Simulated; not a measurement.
```xyz
5
Lattice="4.1022 0.0000 0.0000 0.0000 4.1022 0.0000 0.0000 0.0000 4.1022" Properties=species:S:1:pos:R:3 pbc="T T T"
Sr    0.0000    0.0000    0.0000
Nb    2.0511    2.0511    2.0511
O     2.0511    0.0000    2.0511
O     0.0000    2.0511    2.0511
O     2.0511    2.0511    0.0000
```

Space group Pm-3m; a structure generated by program, which may or may not match a known phase; changed on purpose from its base cell (volume × 1.03); computed pressure about −5 GPa in this cell; computed without spin polarisation.

All numbers below come from DFT PBE, scalar-relativistic, plane waves, PAW.

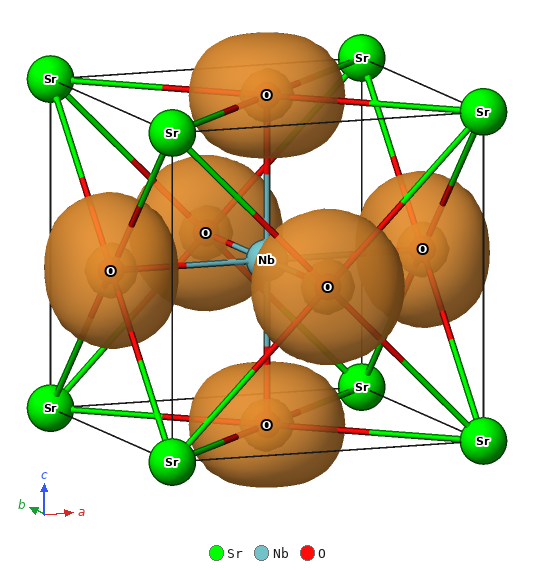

SrNbO$_{3}$. Isosurface of the electron localisation function at 0.65 (orange), seen slightly off an axis. Only the valence region is drawn (cores and ρ < 0.01 e/Å³ removed). Sticks mark near contacts.

Core electrons are frozen (PAW), and the valence fields are smoothed inside the atomic spheres.

What do the ELF domains correspond to?

At this value the surface marks out three regions wrapped around O (the valence shell of each), counted in one cell of 5 atoms. Regions shared between cells count once. Profiles from the grid: Nb–O (2.05 Å): the ELF peaks at about 0.85 in the valence shell of O, 0.6 Å from its nucleus, and drops to about 0.15 between the two atoms: no shared electron pair shows on this line. Sr–O (2.90 Å): the ELF is about 0.05 at the midpoint; no shared electron pair shows on this line.

The PBE single point behind this (5 atoms in its input) took 10 s of wall time on one thread of Intel Xeon at 2.7 GHz, with a peak memory of 0.41 GiB. Launch command: `dft run input.yaml --threads 1 --pin off --max-ram 2560MiB --backend cpu --events-out ev --progress --plain --runs-dir out`. The host was shared with other jobs. The program was a development build.
